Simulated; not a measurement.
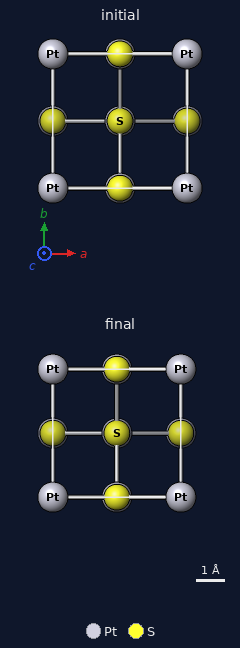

The structure of a crystal of PtS$_{2}$ (built on the anatase type) before (top) and after (bottom) a relaxation, at one scale.

The picture is a ball-and-stick view of the conventional cell (2 times the calculation's cell), seen along the c axis. Lengths and directions refer to the drawn axes.

All numbers below come from DFT, PBE, plane waves, PAW.

Input file:
```yaml
crystal:
  lattice:
    - [-2.4733157, 2.4733157, 6.208022407]
    - [2.4733157, -2.4733157, 6.208022407]
    - [2.4733157, 2.4733157, -6.208022407]
  atoms:
    - { symbol: Pt, position: [0.75, 0.25, 0.5] }
    - { symbol: Pt, position: [0.0, 0.0, 0.0] }
    - { symbol: S, position: [0.542, 0.042, 0.5] }
    - { symbol: S, position: [0.792, 0.792, 0.0] }
    - { symbol: S, position: [0.208, 0.208, 0.0] }
    - { symbol: S, position: [0.958, 0.458, 0.5] }
kpoints:
  mp_grid: { grid: [6, 6, 6] }
hamiltonian:
  xc: pbe
scf:
  occupations: { method: fermi_dirac, width: 0.02 }
relax:
  f_tol: 0.005
  cell: {}
```

Command:
```bash
dft run input.yaml --threads 2 --pin off --max-ram 20275MiB --backend cpu --events-out ev --progress --plain --runs-dir out
```

Question: Summarise the run.

Answer: The largest moves relative to the cell, 0.12 Å, are those of S3, S4, S5 and S6. S6 goes along −c. Pt stays in place. The drawn cell changes as follows: a = b 4.947 → 4.716 Å (−4.7 %), c 12.416 → 11.863 Å (−4.5 %); the volume changes by −13.2 %. Near-neighbour distances that change, for instance: S3–S5 3.220 → 2.919 Å, Pt1–S3 2.583 → 2.343 Å, Pt1–S4 2.528 → 2.439 Å. Bond angles that change, for instance: Pt2–S6–Pt2 156.2° → 150.4°, S3–Pt2–S3 156.2° → 150.4°, Pt1–S6–Pt2 101.9° → 104.8°. The space group stays I4_1/amd (No. 141). After 8 accepted moves (10 points after the start) the energy has fallen by 204 meV per atom. Largest force component: 1.2 eV/Å at the start, 0.00074 eV/Å at the end. The pressure goes from −11.43 to 0.02 GPa. The line search rejected the trial step at point 5 of the run, counted from 0. The SCF was repeated once at an unchanged geometry on a basis and grid sized afresh for the cell, which shifted the energy by 0.5 meV per atom at most.

Time and hardware: the PBE relaxation behind this (6 atoms in its input) took 28 s of wall time on 2 threads of AMD EPYC 7R13 (Zen 3), with a peak memory of 0.71 GiB. The host was shared with other jobs. The program was a development build.
